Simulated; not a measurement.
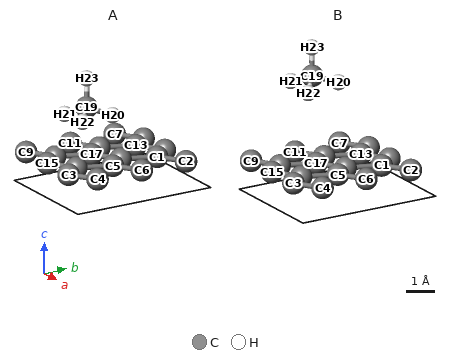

Two geometries of a slab of composition H4C19, drawn at one scale. One is the start of a relaxation, the other its converged end. A ball-and-stick model of the cell of the calculation, outlined in the plane, without the vacuum (origin shifted), seen slightly off an axis.

These are results of DFT PBE-D3(BJ), scalar-relativistic, plane waves, PAW, not measurements. Settings: plane-wave cutoff 420 eV; k-point mesh 2 × 2 × 1; occupations gaussian; smearing width 0.02 eV; no spin polarisation; atoms relaxed in a fixed cell; force threshold 0.03 eV/Å; at most 60 steps.

### Which one is relaxed?

Structure B is the relaxed one. It is CH4 on graphene monolayer, set down by a guess. The run was meant to prepare an end point of a later path (molecule hop) calculation, from a guessed geometry; whether the relaxed structure still is that end point isn't judged here. The largest moves relative to the structure's centre, 1.22 Å, are those of H atoms. By element the largest moves are H 1.22 Å, C 1.17 Å. The lattice vectors keep their values. Some distances before and after: C–C 1.424 → 1.407 Å, C–C 1.424 → 1.432 Å. After 9 accepted moves (10 points after the start) the energy has fallen by 4.541 eV per cell of the calculation. Largest force component: 6 eV/Å at the start, 0.019 eV/Å at the end. The line search rejected the trial step at point 7 of the run, counted from 0. The run took 40 s on 1 thread of Intel(R) Xeon(R) 6975P-C (Granite Rapids), with other jobs on the host, peak memory 0.73 GiB.

Limits of the set-up: the periodic images lie only 7.4 Å apart, so the values are limited by the cell's size.
